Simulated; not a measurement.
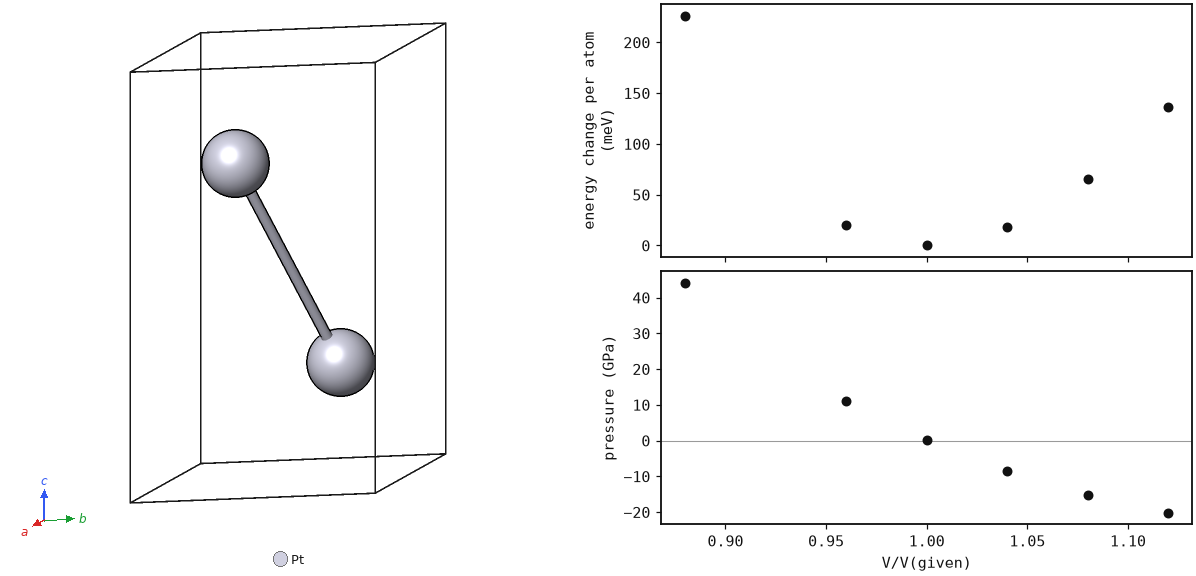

The picture above shows the energy change per atom and pressure against V/V(given) for Pt, space group P6_3/mmc (No. 194). The conventional cell is drawn beside the plot.

The given structure:
```yaml
crystal:
  lattice:
    - [2.75980, 0.00000, 0.00000]
    - [-1.37990, 2.39005, 0.00000]
    - [0.00000, 0.00000, 4.77655]
  atoms:
    - { symbol: Pt, position: [0.33333, 0.66667, 0.25000] }
    - { symbol: Pt, position: [0.66667, 0.33333, 0.75000] }
```

Computed with an electronic-structure code: plane-wave DFT, scalar-relativistic PAW made under PBE with cores redone for the functional, no dispersion; the given relaxed cell is scaled uniformly, energy at zero smearing counts from the unscaled cell, pressure at the given Fermi-Dirac smearing is positive in compression. Level: PBE, spin-polarised. The state reached is without moments.

wave cutoff 420 eV; smearing width 0.05 eV; k mesh 21×21×11.

V(given) is 15.75 Å³/atom.

The point at V/V(given) 0.92 is left out of the plot. What does the calculation give there?

```
V/V(given)  energy change per atom (meV)  pressure (GPa)
      0.92                            91           25.55
```

Timing: 7 timed runs behind this (PBE equation of state; inputs of 2 atoms) took 8.3 to 13 s of wall time each (median 9.9 s), on 2 threads of Arm Neoverse V1. Launch command: `dft run input.yaml --threads 2 --pin off --max-ram 6144MiB --backend cpu --events-out ev --progress --plain --runs-dir out`. The hosts were shared with other jobs. The program was a development build.
